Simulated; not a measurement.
Run report: Ge, band-structure calculation (part 2 of 2)

The same run, continued: Ge (Fd-3m, 2 atoms in the cell); DFT, HSE06, plane waves, PAW, no spin polarisation; cutoff 420 eV, 6×6×6 k-mesh, Fermi–Dirac smearing of 0.02 eV. The structure was built on a prototype by a generator. The geometry comes from this level: r2SCAN (a point of a series of strains).

## File bands.tsv
```
# k_distance	band_0	band_1	band_2	band_3	band_4	band_5	band_6	band_7	band_8	band_9	band_10	band_11	band_12	band_13	band_14	band_15	band_16	band_17
# fermi_ev = 8.531697
# lock_threshold_ev = 1e-6
# [0, 0, 0] at k_distance = 0.000000
# [0.5, 0, 0.5] at k_distance = 1.107414
# [0.625, 0.25, 0.625] at k_distance = 1.498944
# [0.375, 0.375, 0.75] at k_distance = 2.177093
# [0.5, 0.5, 0.5] at k_distance = 2.855243
# [0.5, 0.25, 0.75] at k_distance = 3.638303
# levels_relative_to = fermi_ev
# free_energy_ev = -8591.675487
# largest_residual_norms_ev = 3.644e-4 3.646e-4 3.472e-4 2.938e-4 3.708e-4 3.487e-4 2.811e-4 2.827e-4 2.281e-4 2.280e-4 2.566e-4 2.583e-4 4.255e-4 4.261e-4 8.381e-4 6.609e-4 1.075e-3 6.919e-4
0.000000	-28.322868	-28.322868	-28.322868	-28.285544	-28.285544	-28.082414	-28.082414	-28.082414	-28.065509	-28.065509	-14.366525	-0.383134	-0.383134	-0.383134	0.395964	2.821690	2.821690	2.821690
1.107414	-28.357081	-28.357081	-28.271356	-28.271356	-28.173211	-28.173211	-28.117073	-28.117073	-28.029266	-28.029266	-10.060438	-10.060438	-3.709830	-3.709830	0.888771	0.888771	10.328867	10.328867
1.498944	-28.373349	-28.357929	-28.269328	-28.212000	-28.184669	-28.172327	-28.166521	-28.118064	-28.028345	-28.013820	-10.581864	-9.401131	-5.055564	-3.225656	1.331262	4.444479	7.849581	8.003335
2.177093	-28.373349	-28.357929	-28.269328	-28.212000	-28.184669	-28.172327	-28.166521	-28.118064	-28.028345	-28.013820	-10.581864	-9.401131	-5.055564	-3.225656	1.331262	4.444479	7.849581	8.003335
2.855243	-28.347442	-28.347442	-28.306105	-28.244472	-28.244472	-28.112479	-28.112479	-28.101114	-28.042678	-28.042678	-12.055731	-8.643768	-1.892921	-1.892921	0.392747	4.057472	4.057473	7.522069
3.638303	-28.370209	-28.370209	-28.230414	-28.230414	-28.180953	-28.180953	-28.149742	-28.149742	-28.016607	-28.016607	-9.948802	-9.948802	-4.583409	-4.583409	4.787636	4.787636	5.012205	5.012205
```

## File rho_z.tsv
```
# z_ang	rho[e/angstrom^3]
# format = dft-planar-average/11
# lattice	0.000000000	2.836873512	2.836873512
# lattice	2.836873512	0.000000000	2.836873512
# lattice	2.836873512	2.836873512	0.000000000
# sites	2
# site	32	0.000000000	0.000000000	0.000000000
# site	32	1.418436756	1.418436756	1.418436756
0.000000	1.465304e0
0.148591	1.333278e0
0.297181	1.023816e0
0.445772	8.132669e-1
0.594362	8.456907e-1
0.742953	1.101535e0
0.891543	1.393752e0
1.040134	1.445034e0
1.188724	1.169076e0
1.337315	7.651571e-1
1.485906	4.526739e-1
1.634496	2.791575e-1
1.783087	1.939352e-1
1.931677	1.505119e-1
2.080268	1.263481e-1
2.228858	1.128800e-1
2.377449	1.057281e-1
2.526039	1.036446e-1
2.674630	1.070595e-1
2.823221	1.155191e-1
2.971811	1.311722e-1
3.120402	1.590171e-1
3.268992	2.099597e-1
3.417583	3.119058e-1
3.566173	5.168206e-1
3.714764	8.635249e-1
3.863354	1.260860e0
```

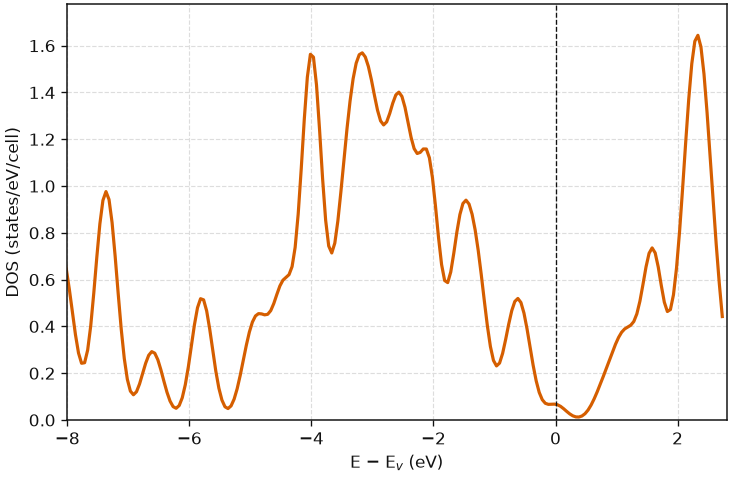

Density of states (the curve is built from the levels of the k mesh with Gaussians 0.4 eV wide, which also blur the band edges), with energies from the valence-band top. There is a gap of 0.78 eV on the k-point mesh. The curves stop near 2.4 eV above the Fermi level, where the computed bands end. Small ripples come from the finite k-point mesh.

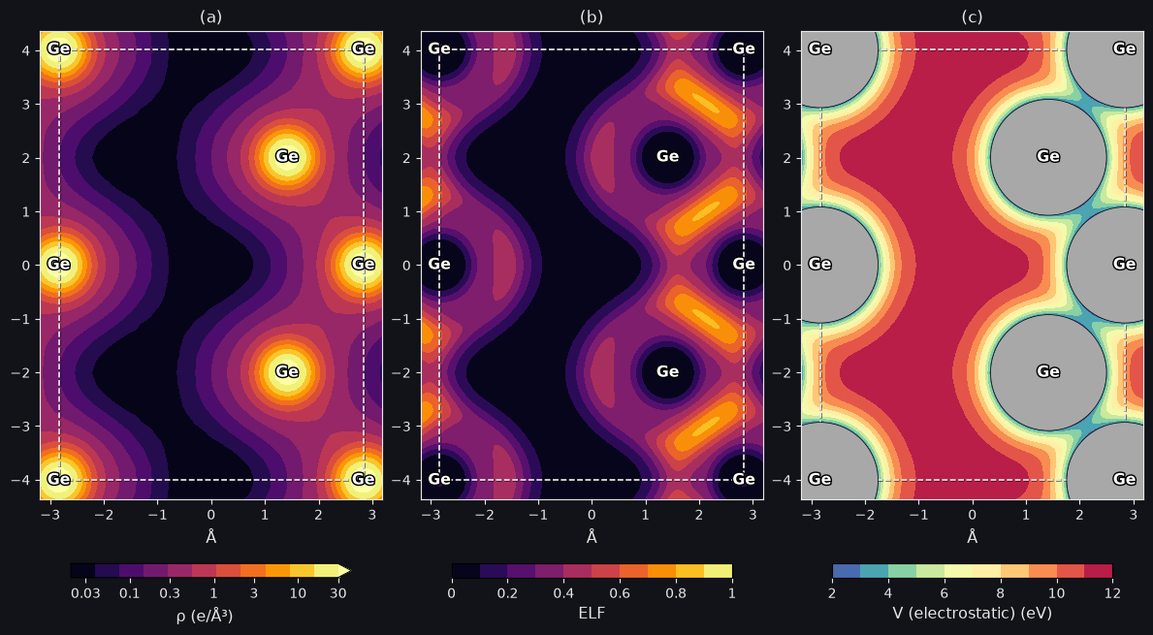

(a) valence charge density (pseudo); (b) ELF; (c) electrostatic potential energy of an electron on the (110) plane of the conventional cell. Grey discs, where drawn, cover atomic cores. The section cuts through Ge sites. Ge–Ge (2.46 Å): ρ is about 0.52 e/Å³ halfway; the ELF peaks at about 0.80 between the atoms (a covalent bond). Away from the nuclei the density in this plane falls to 0.02 e/Å³ at its lowest. Outside the cores the potential energy rises away from the atoms and is highest about 2.4 Å from the nearest atoms; outside the discs it spans about 9 eV, and its zero is arbitrary. The plotted fields are those of the smooth pseudo-waves, so they aren't physical inside the PAW spheres.

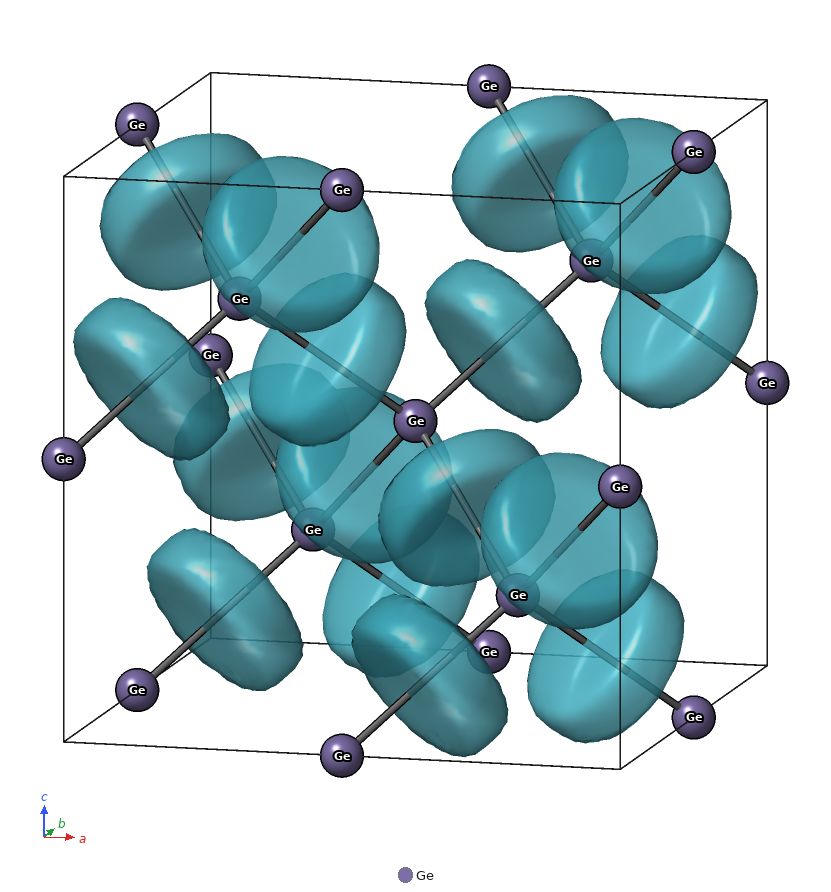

Isosurface of the ELF at 0.55 (cyan), seen slightly off an axis. Core shells and regions of very low density are left out. Sticks mark near contacts. The outline is the cell set on symmetry axes. Profiles from the grid: Ge–Ge (2.46 Å): the ELF peaks at about 0.80 between the atoms, which marks a covalent bond.

This output came from the following input.

## Input file
```yaml
crystal:
  lattice:
    - [0.0, 2.8368735121, 2.8368735121]
    - [2.8368735121, 0.0, 2.8368735121]
    - [2.8368735121, 2.8368735121, 0.0]
  atoms:
    - { symbol: Ge, position: [0.0, 0.0, 0.0] }
    - { symbol: Ge, position: [0.25, 0.25, 0.25] }
kpoints:
  mp_grid: { grid: [6, 6, 6] }
  band_path:
    path:
      - [0.0, 0.0, 0.0]
      - [0.5, 0.0, 0.5]
      - [0.625, 0.25, 0.625]
      - [0.375, 0.375, 0.75]
      - [0.5, 0.5, 0.5]
      - [0.5, 0.25, 0.75]
    npoints: 1
hamiltonian:
  xc: hse06
scf:
  occupations: { method: fermi_dirac, width: 0.02 }
  n_extra_bands: 4
output:
  forces: true
  stress: true
  eigenvalues: true
  write_density: true
  write_potential: true
  elf: true
  volumetric_format: npy
```

## Summary

```tsv
quantity	value
outcome	converged
space group (tolerance 0.01 Å)	Fd-3m (227)
electrons treated	28
free energy	−8591.6755 eV
Fermi energy	8.532 eV
gap on the k-point mesh	0.78 eV
pressure	0.37 GPa
largest force (length of the vector)	under 0.001 eV/Å
hardware	1 × NVIDIA H100 80GB HBM3, 2 threads of AMD EPYC (Zen 3), 144 GiB of memory available, shared host
wall time	26 s (CPU time 37 s)
peak memory	2 GiB
```

## Notes

Warnings of the run: the exchange loop's threshold is looser than advised for the stress; the SCF threshold is looser than advised for the printed stress.
